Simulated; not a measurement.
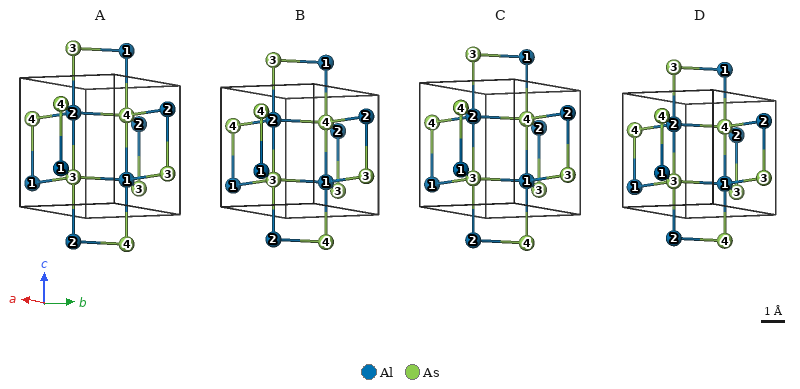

4 geometries from one relaxation of solid AlAs (built on the h-MgO (five-fold) type), in shuffled order. Style: ball-and-stick. Shown: the cell of the calculation, from a free direction.

These are results of an electronic-structure code, DFT, PBE, plane waves, PAW, not measurements. Settings: plane-wave cutoff 420 eV; k-point mesh 6 × 6 × 4; occupations fermi dirac; smearing width 0.02 eV; no spin polarisation; cell and atoms relaxed; force threshold 0.005 eV/Å.

Q: Order the frames from highest to lowest energy.

A: D, B, C, A. They are steps 0, 1, 2, 9, at +248 meV per atom, +61.2 meV per atom, +12.2 meV per atom relative to the last. The atoms keep their places relative to the cell (all moves are under 0.005 Å). The volume changes by +23.8 %, with a = b 4.064 → 4.254 Å (+4.7 %), c 5.080 → 5.743 Å (+13.0 %). Among the contacts that change: Al1–As4 2.540 → 2.871 Å, Al1–As3 2.347 → 2.456 Å. The space group stays P6_3/mmc (No. 194). The energy falls by 248 meV per atom in 7 accepted moves (9 points after the start). All forces vanish by symmetry, so only the cell relaxes. Pressure: 21.21 GPa at the start and 0.01 GPa at the end. At 2 points the geometry stayed and the basis and grid were re-selected for the new cell (energy shift of 3.5 meV per atom at most each time).

Time and hardware: the PBE relaxation behind this (4 atoms in its input) took 44 s of wall time on 2 threads (processor not recorded). Launch command: `dft run input.yaml --threads 2 --pin off --max-ram 2211MiB --backend cpu --events-out ev --progress --plain --runs-dir out`. The program was a development build.
